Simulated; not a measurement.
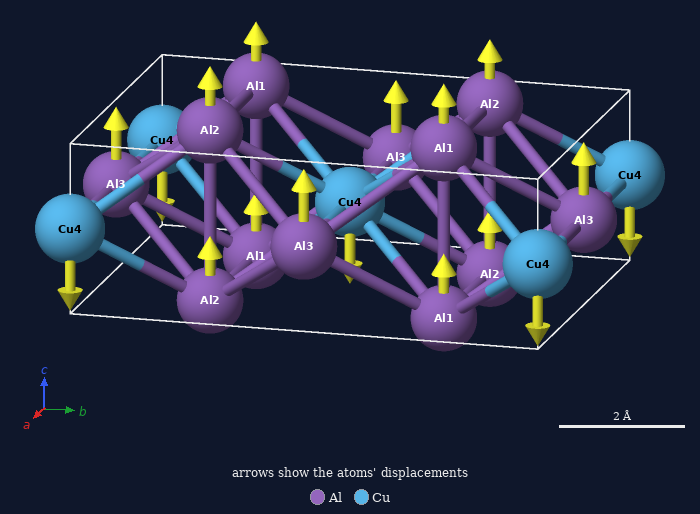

One vibrational mode of crystalline Al₃Cu (a generated structure) at the zone centre. The yellow arrows give the relative displacements of the atoms. A ball-and-stick model of the conventional cell (2 times the calculation's cell), seen slightly off an axis. Lengths and directions refer to the drawn axes.

Level of theory: DFT PBE, scalar-relativistic, plane waves, PAW.

The input:
```yaml
crystal:
  lattice:
    - [2.7413553292, -3.8957402507, 0.0]
    - [2.7413553292, 3.8957402507, 0.0]
    - [0.0, 0.0, 2.8330782205]
  atoms:
    - { symbol: Al, position: [0.0, 0.5, 0.0] }
    - { symbol: Al, position: [0.5, 0.0, 0.0] }
    - { symbol: Al, position: [0.5, 0.5, 0.5] }
    - { symbol: Cu, position: [0.0, 0.0, 0.5] }
basis:
  ecutwfc: 420
kpoints:
  mp_grid: { grid: [10, 10, 16] }
hamiltonian:
  xc: pbe
scf:
  occupations: { method: fermi_dirac, width: 0.15 }
output:
  eigenvalues: true
phonons:
  method: dfpt
  eigenvectors: true
```

Run as
```bash
dft run input.yaml --threads 1 --pin off --max-ram 3072MiB --backend cpu --events-out ev --progress --plain --runs-dir out
```

The frequencies depend somewhat on the k-mesh and the smearing.

Question: Give the symmetry, activity and frequency of this mode.

Answer: This is the B₁u mode at 13.0 meV, optical level 2 of 9, counted from below, infrared-active by symmetry. The Cu sublattice moves against the Al (2c) and Al (4e) sublattices, along c; the kinetic energy is shared as Cu 56 %, Al 44 %. In this calculation the crystal has no gap, so free carriers would screen its infrared response.

Run time: the PBE phonon run behind this needed 6.4 min of wall time on one thread of Arm Neoverse V2, with a peak memory of 1.7 GiB. The host was shared, so the time is rough. The program was a development build.
